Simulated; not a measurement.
# CoO: single-point calculation

System: CoO (F-43m, 2 atoms in the cell).
Method: DFT r2SCAN, scalar-relativistic, plane waves, PAW, no spin polarisation.

The structure was built on a prototype by a generator; it need not be a known phase. It belongs to a series of runs on one base structure; here: no spin polarisation.

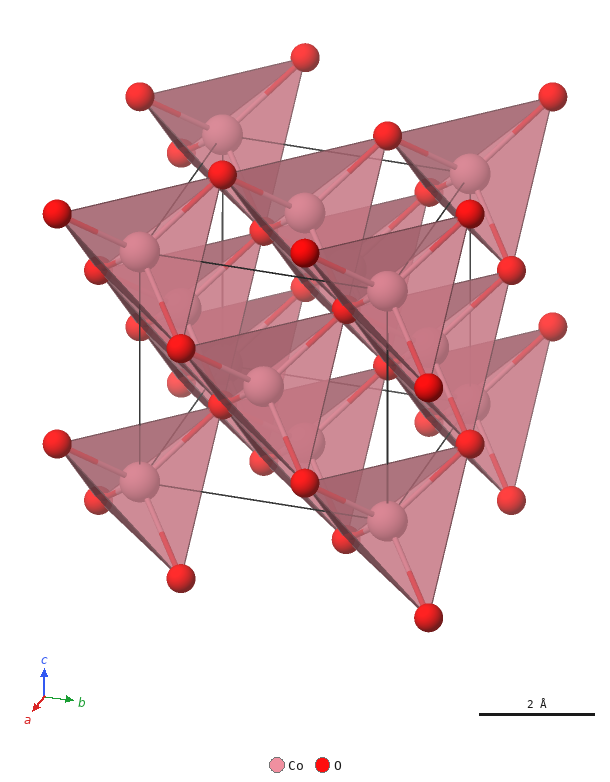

The input geometry (polyhedral view of the cell 4 times as large as that of the calculation, set on its symmetry axes, seen at an oblique angle; polyhedra are completed across the faces of the cell). An atom can appear more than once, as a periodic image.

Key numbers:

| quantity | value |
| --- | --- |
| outcome | converged |
| space group (tolerance 0.01 Å) | F-43m (216) |
| electrons treated | 23 |
| free energy | −5698.2492 eV |
| Fermi energy | 10.653 eV |
| gap on the k-point mesh | none (metallic) |
| pressure | −22.47 GPa |
| largest force (length of the vector) | under 0.001 eV/Å |
| hardware | 1 thread of Arm Neoverse V1, 24 GiB of memory available, shared host |
| wall time | 8.5 s |
| peak memory | 0.4 GiB |

Notes:

The run has no spin polarisation, so a magnetic state may lie lower. The cell is under a tension of 22 GPa at this level, so it is not at its volume of zero pressure.

Input file:
```yaml
crystal:
  lattice:
    - [0.0, 2.2712396154, 2.2712396154]
    - [2.2712396154, 0.0, 2.2712396154]
    - [2.2712396154, 2.2712396154, 0.0]
  atoms:
    - { symbol: Co, position: [0.0, 0.0, 0.0] }
    - { symbol: O, position: [0.25, 0.25, 0.25] }
basis:
  ecutwfc: 500
kpoints:
  mp_grid: { grid: [14, 14, 14] }
hamiltonian:
  xc: r2scan
scf:
  occupations: { method: gaussian, width: 0.02 }
output:
  forces: true
  stress: true
  eigenvalues: true
```

Command:
```bash
dft run input.yaml --threads 1 --pin off --max-ram 2560MiB --backend cpu --events-out ev --progress --plain --runs-dir out
```

What the program printed:
```
Engine: dft, aarch64-unknown-linux-gnu
Pseudopotentials: kind: paw
Pseudopotential: Co, paw, valence charge 17, recommended cutoff 500 eV (meta_gga), Co.paw
Pseudopotential: O, paw, valence charge 6, recommended cutoff 500 eV (meta_gga), O.paw
Functional definition: r2SCAN
  parameter k0 = 0.174
  parameter k1 = 0.065
  parameter a1 = 4.9479
  exchange = r2scan_x(k0 = k0, k1 = k1, a1 = a1)
  correlation = r2scan_c
Crystal: 2 atoms, lattice volume = 23.433 Å³
Basis set: ecut = 500 eV, 609 PW (Γ), exchange–correlation on 96×96×96 points (64 copies of the dense FFT grid, shifted against one another)
Bands: 16, of which v1, the nominal top of the filled ones, is band 12 counted from 1 (11 counted from 0)
Symmetry: 24 space group operations
Space group: F-43m (ITA 216), of the structure as read, at distance tolerance 2.9e-5 Å
k-points: 104 of 2744 (time reversal used)
Non-local potential: Co, projectors of the file, l = 0: 3, l = 1: 2, l = 2: 3, l = 3: 1
Non-local potential: O, projectors of the file, l = 0: 2, l = 1: 2, l = 2: 1
PAW form: soft (Blöchl's): semilocal exchange-correlation on the pseudo side does not see the compensation charge
PAW frozen core: Co, regenerated for the run's functional (the file was generated under x = pbe(κ = 0.804, μ = 0.2195149727645171), c = pbe(β = 0.06672455060314922))
PAW frozen core: O, regenerated for the run's functional (the file was generated under x = pbe(κ = 0.804, μ = 0.2195149727645171), c = pbe(β = 0.06672455060314922))
PAW one-centre angular grid: Co, 590 points (default); XC on 160 Gauss nodes
PAW one-centre angular grid: O, 302 points (default); XC on 160 Gauss nodes
Initial density: superposition of atomic densities (neutral atoms: chi_scale 0, normalization atom), corrected by the library's trained network
Initial wavefunctions: pseudopotential atomic-orbital guess
Functional: x = r2scan, c = r2scan; τ floored in thin density (d = 2e-4 eV/Å³)
SCF iter   1: F=—  HF=-5698.187727 eV  |F-HF|=—  |Δ(HF+E_count)|=         —  Δρ=1.21e-2  dr2=2.12e-2  dr2_τ=1.00e-1  ethr=1.77e-3  ⟨swp⟩=5.1  Hψ=7765  notcnv=0
preconditioner: auto → LDOS  [metal: Δε(μ)=0.004 eV  Ē_g=12.056 eV  σ=0.020 eV  W_gap=0.11  n_scr=8 (ndim 8)  ℏωp=29.7 eV  f_vac=0.037  D(μ)=4.17/eV (n_scr^D=64)  β→1.0]
SCF iter   2: F=—  HF=-5698.248671 eV  |F-HF|=—  |Δ(HF+E_count)|=   6.09e-2  Δρ=2.64e-3  dr2=5.86e-4  dr2_τ=3.04e-4  ethr=9.24e-5  ⟨swp⟩=2.9  Hψ=4329  notcnv=0  defer=67
SCF iter   3: F=—  HF=-5698.249413 eV  |F-HF|=—  |Δ(HF+E_count)|=   7.42e-4  Δρ=2.69e-3  dr2=9.08e-4  dr2_τ=3.25e-5  ethr=2.55e-6  ⟨swp⟩=2.0  Hψ=3194  notcnv=0  defer=67
SCF iter   4: F=—  HF=-5698.249185 eV  |F-HF|=—  |Δ(HF+E_count)|=   2.29e-4  Δρ=3.92e-4  dr2=3.60e-5  dr2_τ=9.04e-6  ethr=2.55e-6  ⟨swp⟩=3.0  Hψ=3191  notcnv=0  defer=67
SCF iter   5: F=—  HF=-5698.249199 eV  |F-HF|=—  |Δ(HF+E_count)|=   1.42e-5  Δρ=4.26e-4  dr2=2.85e-5  dr2_τ=6.95e-7  ethr=1.56e-7  ⟨swp⟩=2.6  Hψ=2617  notcnv=0  defer=67
SCF iter   6: F=—  HF=-5698.249194 eV  |F-HF|=—  |Δ(HF+E_count)|=   4.99e-6  Δρ=6.40e-5  dr2=4.94e-7  dr2_τ=6.04e-8  ethr=1.24e-7  ⟨swp⟩=2.2  Hψ=1866  notcnv=0  defer=67
SCF iter   7: F=-5698.249194 eV  HF=-5698.249194 eV  |F-HF|=1.84e-8  |Δ(HF+E_count)|=   1.10e-7  Δρ=1.05e-5  dr2=2.34e-8  dr2_τ=1.08e-9  ethr=4.35e-10  ⟨swp⟩=6.9  Hψ=7712  notcnv=0
SCF 1 converged in 7 iterations: F = -5698.249194 eV  dr2 = 2.34e-8
  greatest PAW one-centre occupation: 1.004 electrons in one spin orbital (limit 2), on the Co atom at site 0 (counted from 0), in its partial waves of l = 1
```

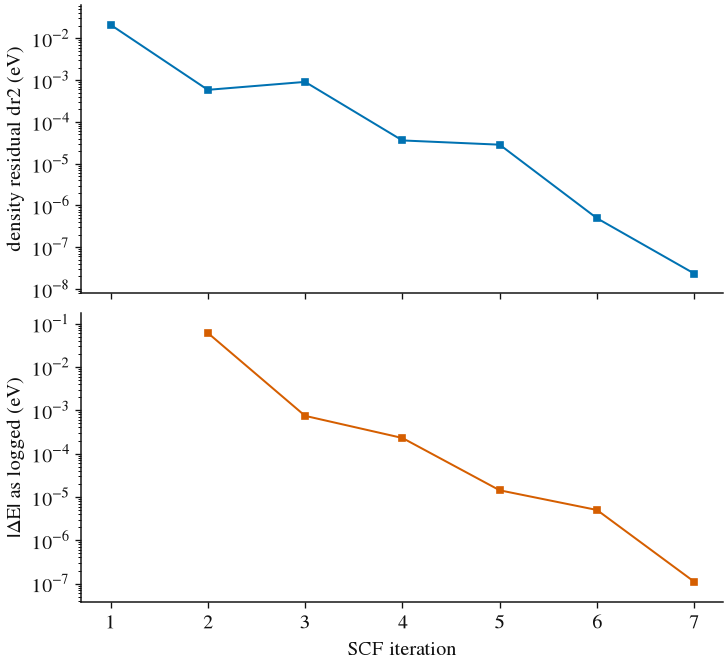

Convergence of the self-consistent field: density residual dr2 and size of the energy change against the SCF iteration. The residual falls almost steadily, with no more than small rises.

```
SCF converged after 7 iterations
Free energy (F): -5698.249194 eV
Harris-Foulkes:  -5698.249194 eV  (|F-HF|=1.84e-8)
Internal energy: -5698.248364 eV  (E = F + TS)
E sigma→0 (E₀):  -5698.248779 eV
Entropy (-TS):   -0.000830 eV (-0.415 meV/atom)
Fermi energy:    10.652966 eV
--- Per-component energies (eV) ---
  E_band       = -401.332432
  E_kinetic    = 619.904614
  E_local      = -3917.112832  (includes V_loc(G=0)·N_el)
  E_nonlocal   = 513.922436
  E_hartree    = 1618.957914
  E_xc         = -226.252296
  E_vxc        = -328.108433  (∫ρ·V_xc dr)
  E_paw        = -1686.269647  (= ΣΔE_a)
  E_vpaw       = -548.538731  (= ΣTr[D̂ρ^β])
  E_aug_tail   = 0.001154  (compensation charges beyond the density's cutoff)
  E_vtau       = 20.687946  (kinetic-family band-sum trace: ∫τ·v_τ [+ j·A + Jᵃ·Aᵃ] dr)
  E_ewald      = -2621.072562
  E_core_change = -0.327147  (= ΣΔE_core)
  E_smearing   = -0.000830  (= −TS)
  E_closure    = -0.000000  (closes the sum)
  Σ components = -5698.249194   (vs F -5698.249194, Δ=0.00e0)
--- Forces (eV/Å), atoms counted from 1 ---
  atom   1  Co    -0.00000000     0.00000000    -0.00000000
  atom   2  O      0.00000000    -0.00000000     0.00000000
  max |Σ_I F_I| component: 2.68e-16 eV/Å
--- Stress (GPa, compression-positive) ---
      -22.471429       0.000000       0.000000
       -0.000000     -22.471429      -0.000000
        0.000000      -0.000000     -22.471429
  P = ⅓ Tr σ = -22.4714 GPa (-224.714 kbar)
--- Band table (eV; the first three rows and the last of 104) ---
  k-point 0: bands = ["-87.8765", "-49.7374", "-49.7374", "-49.7374", "-10.7827", "4.6096", "4.6096", "4.6096", "9.1558", "9.1558", "10.9759", "11.8900", "11.8900", "11.8900", "25.3408", "25.3408"]
  k-point 1: bands = ["-87.8764", "-49.7385", "-49.7376", "-49.7376", "-10.7556", "4.5102", "4.6238", "4.6238", "9.1484", "9.1484", "11.1230", "11.8625", "11.8625", "11.8739", "24.7638", "25.3922"]
  k-point 2: bands = ["-87.8762", "-49.7413", "-49.7380", "-49.7380", "-10.6797", "4.2628", "4.6625", "4.6625", "9.1346", "9.1346", "11.1891", "11.7801", "11.7801", "12.1584", "23.4785", "25.4891"]
  k-point 103: bands = ["-87.8746", "-49.7541", "-49.7493", "-49.7454", "-10.0502", "3.8581", "4.4643", "5.0839", "8.7723", "9.1794", "9.5511", "10.1723", "10.7101", "17.9562", "21.0393", "21.2110"]
```

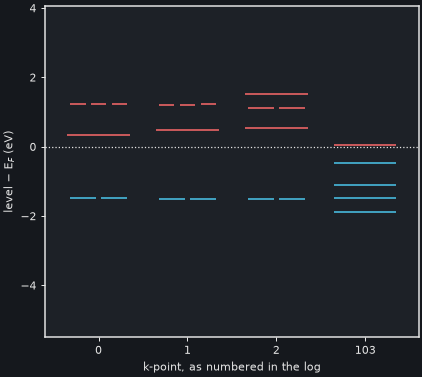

Kohn–Sham levels near the Fermi level (dotted) at the few k-points that the log prints; levels within 0.02 eV of each other stand side by side. The system is metallic on the full mesh.
